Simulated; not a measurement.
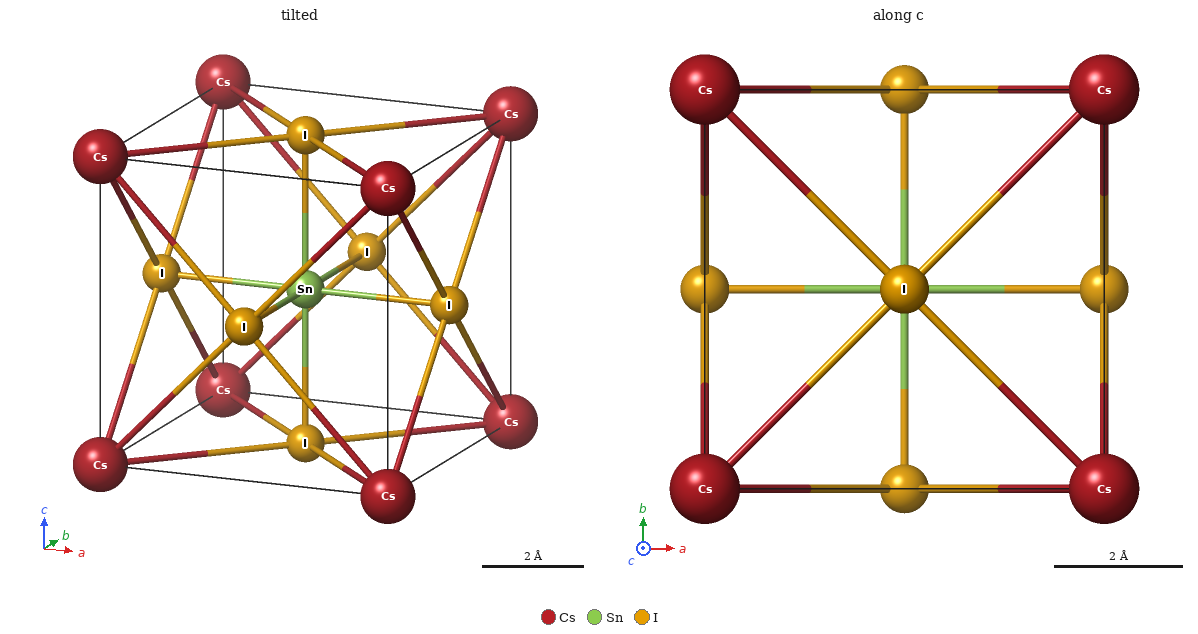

Drawn in the ball-and-stick manner and seen slightly off an axis and along the c axis. The parallelepiped is the conventional unit cell.

CsSnI$_{3}$, space group P4/mmm (No. 123), a = 6.241 Å, b = 6.241 Å, c = 6.366 Å, α = 90.00°, β = 90.00°, γ = 90.00°. The cell started as a structure type filled with these elements by a generator (whether the compound takes this form wasn't checked). The cell was then strained or its atoms displaced on purpose. A calculation with the program used it as input.

This one geometry was computed with an electronic-structure code (DFT, plane waves, PAW) at four levels of theory: r2SCAN with spin-orbit coupling, PBE, r2SCAN and HSE06. It was relaxed with r2SCAN and then strained.

### How does the band gap change with the level of theory?

r2SCAN with spin-orbit coupling: a gap of 0.19 eV, direct; PBE: a gap of 0.38 eV, direct; r2SCAN: a gap of 0.51 eV, direct; HSE06: a gap of 0.85 eV, direct.

### Collect the results in a table.

| level | cutoff (eV) | k-mesh of the run's cell | gap (eV) | pressure (GPa) |
| --- | --- | --- | --- | --- |
| r2SCAN with spin-orbit coupling | 500 | 4×4×4 | 0.19 | -0.3 |
| PBE | 420 | 4×4×4 | 0.38 | 0.2 |
| r2SCAN | 500 | 4×4×4 | 0.51 | -0.3 |
| HSE06 | 420 | 2×2×2 | 0.85 | 1.0 |

Gaps are taken on the k-mesh or band path of each run.

Timing: 4 timed runs behind this (inputs of 5 atoms) needed 6.5 to 46 s of wall time each, on 2 threads of AMD EPYC 7R13 (Zen 3), plus one NVIDIA H100 GPU for 2 of the runs. For example: PBE single point, 6.5 s on 2 threads; r2SCAN single point, 12 s on 2 threads; HSE06 single point, 46 s on one NVIDIA H100 GPU, with 2 threads. This isn't a like-for-like benchmark. The hosts were shared, and the program was a development build.
